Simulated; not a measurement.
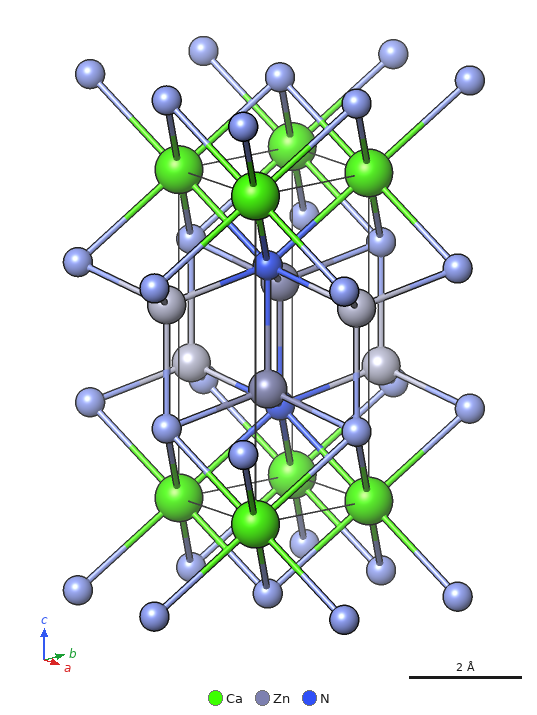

Crystal structure, ball-and-stick style, seen slightly off an axis. One conventional unit cell is outlined, and atoms on its boundary appear in each equivalent place. The first bonded neighbours in the surrounding cells are also shown, in fainter colours.

CaZn$_{2}$N$_{2}$, CaAl₂Si₂ type, space group P-3m1 (No. 164), a = 3.440 Å, b = 3.440 Å, c = 5.978 Å, α = 90.00°, β = 90.00°, γ = 120.00°. Provenance: a structure type filled with these elements by a generator (whether the compound takes this form wasn't checked). Earlier steps of the study may have refined or changed the cell and positions. It was run through an electronic-structure code as a DFT input.

This one geometry was computed with an electronic-structure code (DFT, plane waves, PAW) at six levels of theory: dielectric-dependent PBE0 (fraction 1/eps_inf of PBE), PBE, HSE06, LDA, PBE0 and LC-wPBE. It was relaxed beforehand with r2SCAN.

Which level gives the highest pressure at this volume, and what does that say about its equilibrium volume?

Highest: PBE (4.0 GPa), which points to the largest equilibrium volume. Lowest, with the smallest volume: LDA (-7.0 GPa). Levels within 0.5 GPa of each other can't be told apart.

How does the band gap change with the level of theory?

PBE: a gap of 0.76 eV, direct; LDA: a gap of 0.76 eV, direct; dielectric-dependent PBE0 (fraction 1/eps_inf of PBE): a gap of 1.64 eV, direct; HSE06: a gap of 1.89 eV, direct; PBE0: a gap of 2.56 eV, direct; LC-wPBE: a gap of 6.91 eV, direct.

Collect the results in a table.

| level | cutoff (eV) | k-mesh of the run's cell | gap (eV) | pressure (GPa) |
| --- | --- | --- | --- | --- |
| dielectric-dependent PBE0 (fraction 1/eps_inf of PBE) | 420 | 6×6×4 | 1.64 | 2.3 |
| PBE | 420 | 12×12×4 | 0.76 | 4.0 |
| HSE06 | 420 | 6×6×4 | 1.89 | 0.9 |
| LDA | 420 | 12×12×4 | 0.76 | -7.0 |
| PBE0 | 420 | 6×6×4 | 2.56 | 0.7 |
| LC-wPBE | 420 | 6×6×4 | 6.91 | -3.7 |

Gaps are taken on the k-mesh, the band path or extra points of each run.

Timing: 6 timed runs behind this (inputs of 5 atoms) needed 2.5 s to 2.5 min of wall time each (median 47 s), on 4 threads of Intel Xeon Platinum 8375C (Ice Lake). Of these: LDA single point, 2.5 s; PBE band structure, 3.3 s; LC-wPBE single point, 37 s; PBE0 single point, 58 s; HSE06 single point, 62 s. Launch command: `dft run input.yaml --threads 4 --pin off --max-ram 7372MiB --backend cpu --events-out ev --progress --plain --runs-dir out`. Each time covers all that its run computed. The hosts were shared, so the times are rough. The program was a development build.
